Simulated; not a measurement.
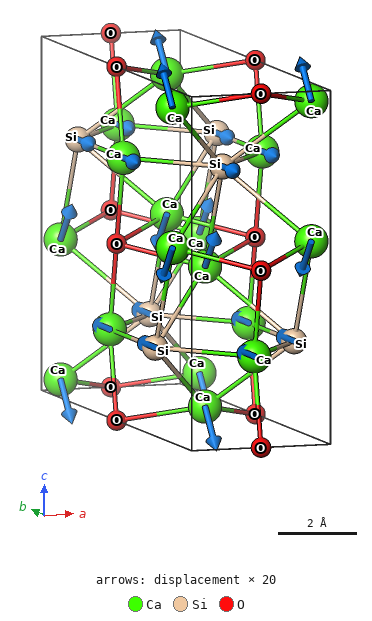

A relaxation of a crystal of Ca3SiO (built on the V3AsC-63 type type). The starting structure is drawn; blue arrows show the displacements (the part carried along by the change of the cell is left out), magnified 20 times.

The picture is a ball-and-stick view of the conventional cell (2 times the calculation's cell), seen slightly off an axis. Lengths and directions refer to the drawn axes.

Method: DFT, PBEsol, plane waves, PAW.

Input
```yaml
crystal:
  lattice:
    - [1.88622187, -6.01692223, 0.0]
    - [1.88622187, 6.01692223, 0.0]
    - [0.0, 0.0, 9.19373526]
  atoms:
    - { symbol: Ca, position: [0.87287254, 0.12712747, 0.55200919] }
    - { symbol: Ca, position: [0.45489662, 0.54510338, 0.25] }
    - { symbol: Ca, position: [0.54510338, 0.45489662, 0.75] }
    - { symbol: Ca, position: [0.87287254, 0.12712747, 0.94799081] }
    - { symbol: Ca, position: [0.12712747, 0.87287254, 0.05200919] }
    - { symbol: Ca, position: [0.12712747, 0.87287254, 0.44799081] }
    - { symbol: Si, position: [0.75789234, 0.24210766, 0.25] }
    - { symbol: Si, position: [0.24210766, 0.75789234, 0.75] }
    - { symbol: O, position: [0.5, 0.5, 0.5] }
    - { symbol: O, position: [0.5, 0.5, 0.0] }
kpoints:
  mp_grid: { grid: [6, 6, 2] }
hamiltonian:
  xc: pbesol
scf:
  occupations: { method: fermi_dirac, width: 0.03 }
relax:
  f_tol: 0.01
  cell: {}
  max_steps: 120
```

Command:
```bash
dft run input.yaml --threads 4 --pin off --max-ram 4608MiB --backend cpu --events-out ev --progress --plain --runs-dir out
```

Q: What did the optimiser do to the structure, and how much energy did it gain?

A: Over 4 accepted moves (6 points after the start) the energy falls by 14.5 meV per atom. The largest force component goes from 0.54 to 0.0062 eV/Å. Pressure: 0.23 GPa at the start and 0.02 GPa at the end. The line search rejected the trial step at point 1 of the run, counted from 0. At 1 point the geometry stayed and the basis and grid were re-selected for the new cell (energy shift of 0.1 meV per atom at most each time). The largest moves relative to the cell, 0.070 Å, are those of Ca1, Ca4, Ca5 and Ca6. Ca5 goes along [0 −2 −3]. Largest moves by element: Ca 0.070 Å, Si 0.060 Å. O stays in place. The drawn cell changes as follows: a 3.772 → 3.697 Å (−2.0 %), b 12.034 → 12.116 Å (+0.7 %), c 9.194 → 9.310 Å (+1.3 %); the volume changes by −0.1 %. Some distances before and after: Ca1–Ca3 3.342 → 3.437 Å, Ca1–Ca6 3.206 → 3.290 Å, Ca2–O10 2.362 → 2.405 Å, Ca1–Ca2 3.499 → 3.464 Å. Among the angles between lasting bonds that change: Si7–Ca6–O9 154.6° → 151.3°, Ca1–O9–Ca1 99.3° → 96.7°, Ca1–O9–Ca6 80.7° → 83.3°. The space group stays Cmcm (No. 63). The run took 32 s on 4 threads of Arm Neoverse V1 (shared host), peak memory 0.72 GiB.
